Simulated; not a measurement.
The compound is KLaSe₂ (space group R-3m, No. 166), taken as the geometry relaxed at fixed volume with DFT PBEsol, scalar-relativistic, plane waves, PAW; the starting structure was generated, so it need not be a known form of this composition.

Space group R-3m:H (No. 166). a = 4.361 Å, b = 4.361 Å, c = 22.347 Å, α = 90.00°, β = 90.00°, γ = 120.00°

| atom | site | symmetry | x | y | z |
| --- | --- | --- | --- | --- | --- |
| K | 3b | -3m | 0.3333 | 0.6667 | 0.1667 |
| La | 3a | -3m | 0.0000 | 0.0000 | 0.0000 |
| Se | 6c | 3m | 0.0000 | 0.0000 | 0.2616 |

Describe the stacking along c, with columns A (0, 0), B (1/3, 2/3), C (2/3, 1/3) of the hexagonal mesh.

La(A) – Se(C) – K(B) – Se(A) – La(C) – Se(B) – K(A) – Se(C) – La(B) – Se(A) – K(C) – Se(B) (twelve layers in 22.35 Å).

Se layers alone: CABCAB, the cubic close-packed type.

K: three octahedral sites; La: three octahedral sites, counted in one hexagonal cell.

Polytype symbol O3, Delmas's symbol (site of K and number of slabs in the repeat).

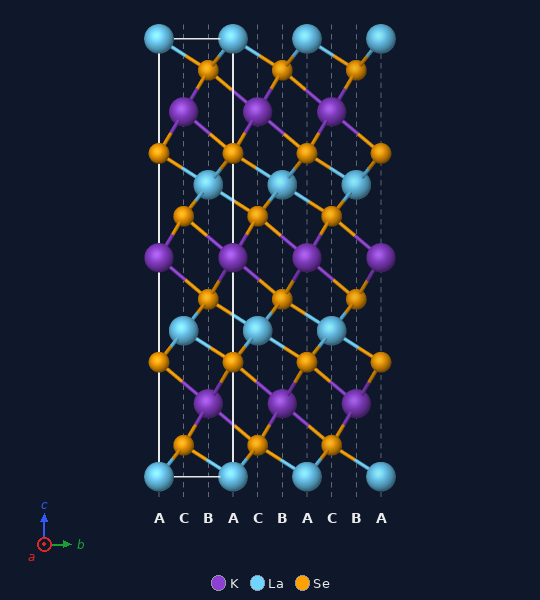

The picture looks along a close-packed row of the hexagonal mesh; c points upwards. The dashed lines mark the three columns A (0, 0), B (1/3, 2/3) and C (2/3, 1/3). The sequence starts with the first layer at or above the cell's origin.

Run time: the PBEsol fixed-volume relaxation behind this (4 atoms in its input) took 33 s (wall time) on 4 threads (processor not recorded). The program was a development build.
